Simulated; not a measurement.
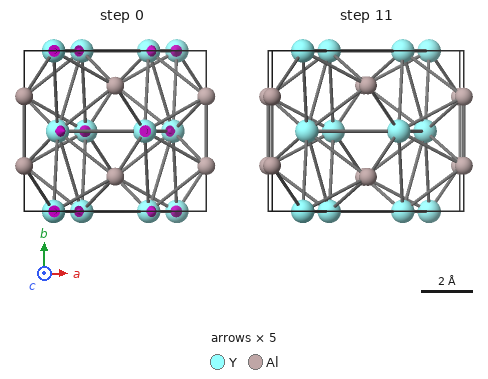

The structure of solid Y2Al (a generated structure, set up in C2/m) before (left) and after (right) a relaxation, at one scale. The purple arrows give the displacements (the part carried along by the change of the cell is left out), 5 times their true length.

A ball-and-stick model of the conventional cell (2 times the calculation's cell), seen along the c axis. Lengths and directions refer to the drawn axes.

Theory: DFT PBE, scalar-relativistic, plane waves, PAW; settings changed.

The input:
```yaml
crystal:
  lattice:
    - [5.0694530146, -3.1794751352, 0.0]
    - [5.0694530146, 3.1794751352, 0.0]
    - [-5.0151141313, 0.0, 5.0821267815]
  atoms:
    - { symbol: "Y", position: [0.683592, 0.683592, 0.522663] }
    - { symbol: "Y", position: [0.16181, 0.16181, 0.843199] }
    - { symbol: "Y", position: [0.83819, 0.83819, 0.156801] }
    - { symbol: "Y", position: [0.316408, 0.316408, 0.477337] }
    - { symbol: Al, position: [0.283373, 0.716627, 0.0] }
    - { symbol: Al, position: [0.716627, 0.283373, 0.0] }
basis:
  ecutwfc: 420
kpoints:
  mp_grid: { grid: [8, 8, 8], shift: [0.5, 0.5, 0.5] }
hamiltonian:
  xc: pbe
scf:
  occupations: { method: gaussian, width: 0.1 }
output:
  forces: true
  eigenvalues: true
  stress: true
relax:
  adjacent_minimum: "off"
  f_tol: 0.01
  max_steps: 30
  cell: { stress_tol: 0.1, fix: [volume] }
```

Launched with:
```bash
dft run input.yaml --threads 4 --pin off --max-ram 8192MiB --backend cpu --events-out ev --progress --plain --runs-dir out
```

**What changed between the two?**

The largest moves relative to the cell, 0.12 Å, are those of Y2 and Y3. Y2 goes roughly along −c. Largest moves by element: Y 0.12 Å, Al 0.01 Å. The drawn cell changes at constant volume: a 10.139 → 9.982 Å (−1.5 %), b 6.359 → 6.360 Å (0.0 %), c 7.140 → 6.651 Å (−6.8 %), β 134.6° → 129.1°. Near-neighbour distances that change, for instance: Y1–Y3 3.877 → 3.564 Å, Y1–Y2 4.013 → 3.796 Å, Y1–Y2 (another image) 3.627 → 3.820 Å, Y1–Y3 (another image) 3.604 → 3.459 Å. The space group stays C2/m (No. 12). Over 10 accepted moves (11 points after the start) the energy falls by 29.6 meV per cell of the calculation. Largest force component: 0.043 eV/Å at the start, 0.0056 eV/Å at the end. Pressure: 1.77 GPa at the start and 0.83 GPa at the end. At 1 point the geometry stayed and the basis and grid were re-selected for the new cell (energy shift of 1.3 meV per cell of the calculation at most each time).

Cost: the run behind this (6 atoms in its input) took 98 s of wall time on 4 threads of Arm Neoverse V2, with a peak memory of 0.87 GiB. The host was shared, so the time is rough. The program was a development build.
